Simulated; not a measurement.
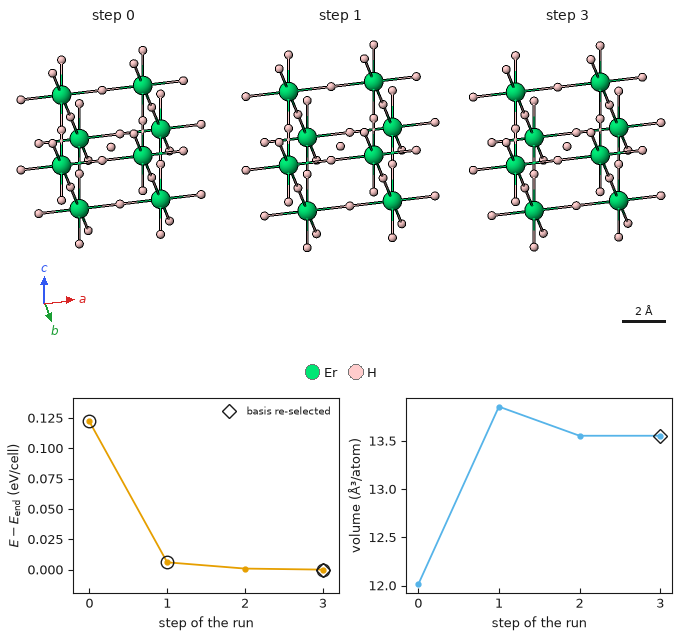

Frames of a relaxation of crystalline ErH4 (a generated structure, set up in Pm-3m) (coarse preliminary run), marked on the history of the run. Style: ball-and-stick. Shown: the cell of the calculation, from a free direction.

Computed with DFT PBE, scalar-relativistic, plane waves, PAW; 4f electrons in the core of a trivalent norm-conserving potential.

Input file:
```yaml
crystal:
  lattice:
    - [3.91607998, 0.0, 0.0]
    - [0.0, 3.91607998, 0.0]
    - [0.0, 0.0, 3.91607998]
  atoms:
    - { symbol: Er, position: [0.0, 0.0, 0.0] }
    - { symbol: H, position: [0.5, 0.0, 0.0] }
    - { symbol: H, position: [0.0, 0.5, 0.0] }
    - { symbol: H, position: [0.0, 0.0, 0.5] }
    - { symbol: H, position: [0.5, 0.5, 0.5] }
basis:
  ecutwfc: 770
kpoints:
  mp_grid: { grid: [4, 4, 4] }
hamiltonian:
  xc: pbe
  pseudopotentials:
    kind: paw
    paw: { Er: "pseudopotentials/pbe/nc/lanthanide_3plus/Er.nc.paw" }
scf:
  occupations: { method: gaussian, width: 0.1 }
  lower_state_search: "off"
output:
  forces: true
  stress: true
  eigenvalues: true
relax:
  adjacent_minimum: "off"
  f_tol: 0.04
  max_steps: 70
  cell: { stress_tol: 0.4 }
```

Command:
```bash
dft run input.yaml --threads 1 --pin off --max-ram 2560MiB --backend cpu --events-out ev --progress --plain --runs-dir out
```

Describe the path.

No atom moves by more than 0.005 Å relative to the cell. The drawn cell changes as follows: a = b = c 3.916 → 4.077 Å (+4.1 %); the volume changes by +12.8 %. Among the contacts that change: Er1–H2 1.958 → 2.038 Å. The space group stays Pm-3m (No. 221). After 2 accepted moves (3 points after the start) the energy has fallen by 0.122 eV per cell of the calculation. All forces vanish by symmetry, so only the cell relaxes. Pressure: 5.62 GPa at the start and −0.09 GPa at the end. At 1 point the geometry stayed and the basis and grid were re-selected for the new cell (energy shift of 0.9 meV per cell of the calculation at most each time). The run took 5.9 s on 1 thread of Arm Neoverse V2, on a shared host, peak memory 0.3 GiB. Energy changes below include the shifts from bases selected anew. From step 0 to 1: volume +15.3 %, energy −0.116 eV per cell of the calculation. From step 1 to 3: volume −2.2 %, energy −6.0 meV per cell of the calculation.

| step | E − E(0), meV/atom | pressure, GPa | volume, Å³/atom | note |
| --- | --- | --- | --- | --- |
| 0 | 0.00 | 5.62 | 12.011 |  |
| 1 | -23.21 | -0.95 | 13.855 |  |
| 2 | -24.24 | -0.12 | 13.553 |  |
| 3 | -24.41 | -0.09 | 13.553 | same geometry, new basis |

Limits of the set-up: the k-point mesh may be coarse for a cell with partly filled bands.
